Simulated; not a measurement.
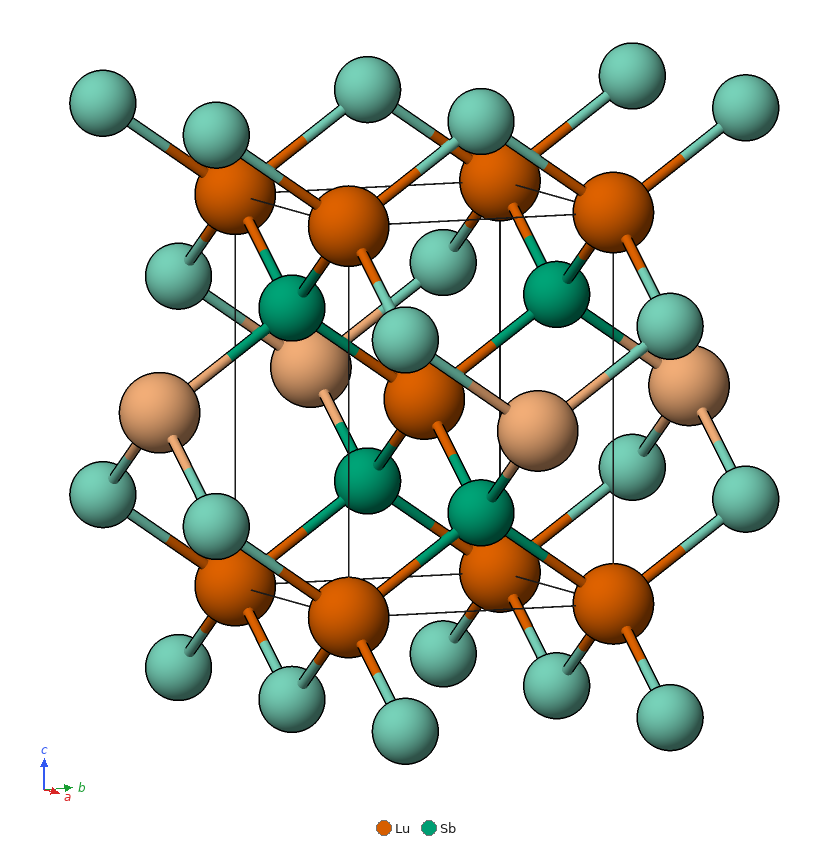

The image is a ball-and-stick drawing of a crystal, viewed slightly off an axis. The lines enclose the conventional unit cell; boundary atoms appear with their images. Neighbours across the faces are drawn wherever a bond reaches them, in fainter colours.

LuSb, space group I-4m2 (No. 119), a = 4.970 Å, b = 4.970 Å, c = 6.804 Å, α = 90.00°, β = 90.00°, γ = 90.00°. It goes back to a structure type filled with these elements by a generator (whether the compound takes this form wasn't checked). The cell was then strained or its atoms displaced on purpose. It was run through an electronic-structure code as a DFT input.

This one geometry was computed with an electronic-structure code (DFT, plane waves, PAW) at three levels of theory: HSE06, r2SCAN and PBE. It was relaxed with r2SCAN and then strained.

How does the band gap change with the level of theory?

Answer. PBE: a gap of 1.55 eV, direct; r2SCAN: a gap of 1.84 eV, direct; HSE06: a gap of 2.21 eV, direct.

Collect the results in a table.

Answer.
| level | cutoff (eV) | k-mesh of the run's cell | gap (eV) | pressure (GPa) |
| --- | --- | --- | --- | --- |
| HSE06 | 420 | 4×4×4 | 2.21 | -1.9 |
| r2SCAN | 500 | 6×6×6 | 1.84 | -2.5 |
| PBE | 420 | 6×6×6 | 1.55 | -1.7 |

Gaps are taken on the k-mesh, the band path or extra points of each run.

Wall time of the runs with 2 atoms in the input: PBE single point, 2.2 s; r2SCAN single point, 4.9 s; HSE06 single point, 30 s. They ran on 4 threads (processor not recorded). The times give a sense of scale, and aren't a controlled comparison. The program was a development build.
